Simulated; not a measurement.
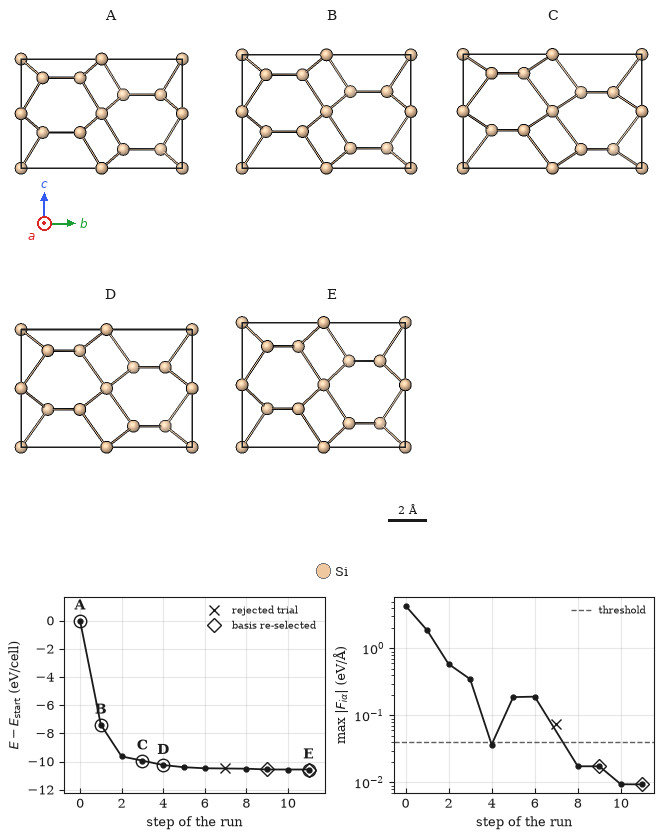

Frames of a relaxation of a crystal of Si (a generated structure, set up in Pccn) (coarse preliminary run), marked on the history of the run. Style: ball-and-stick. Shown: the cell of the calculation, along the a axis.

The calculation used DFT PBE, scalar-relativistic, plane waves, PAW. Settings: plane-wave cutoff 420 eV; k-point mesh 6 × 2 × 4; occupations gaussian; smearing width 0.1 eV; no spin polarisation; cell and atoms relaxed; force threshold 0.04 eV/Å; at most 70 steps.

**Describe the path.**

Over 8 accepted moves (11 points after the start) the energy falls by 10.568 eV per cell of the calculation. Largest force component: 4.3 eV/Å at the start, 0.0094 eV/Å at the end. The pressure goes from 57.41 to −0.17 GPa. The line search rejected the trial step at point 7 of the run, counted from 0. At 2 points the geometry stayed and the basis and grid were re-selected for the new cell (energy shift of 56.3 meV per cell of the calculation at most each time). The largest moves relative to the cell, 0.28 Å, are those of Si atoms. Cell: a 3.161 → 3.608 Å (+14.1 %), b 8.517 → 8.624 Å (+1.3 %), c 5.767 → 6.586 Å (+14.2 %). Volume +32.0 %. Near-neighbour distances that change, for instance: Si–Si 3.045 → 3.678 Å, Si–Si 2.080 → 2.576 Å, Si–Si 2.917 → 3.318 Å, Si–Si 2.734 → 2.436 Å. Among the angles between lasting bonds that change: Si–Si–Si 95.2° → 80.2°, Si–Si–Si 118.2° → 111.7°, Si–Si–Si 145.5° → 150.2°. The space group (tolerance 0.01 Å) goes from Pccn (No. 56) to Cmce (No. 64). Cost: 53 s on 1 thread of AMD EPYC 9R14 (Zen 4) (shared host), peak memory 0.61 GiB. Energy changes below include the shifts from bases selected anew. From step 0 to 1: Si atoms move most (0.08 Å), volume +14.1 %, energy −7.388 eV per cell of the calculation. From step 1 to 3: Si atoms move most (0.22 Å), volume +13.8 %, energy −2.550 eV per cell of the calculation. From step 3 to 4: Si atoms move most (0.09 Å), volume −0.6 %, energy −0.313 eV per cell of the calculation. From step 4 to 11: Si atoms move most (0.08 Å), volume +2.3 %, energy −0.317 eV per cell of the calculation.
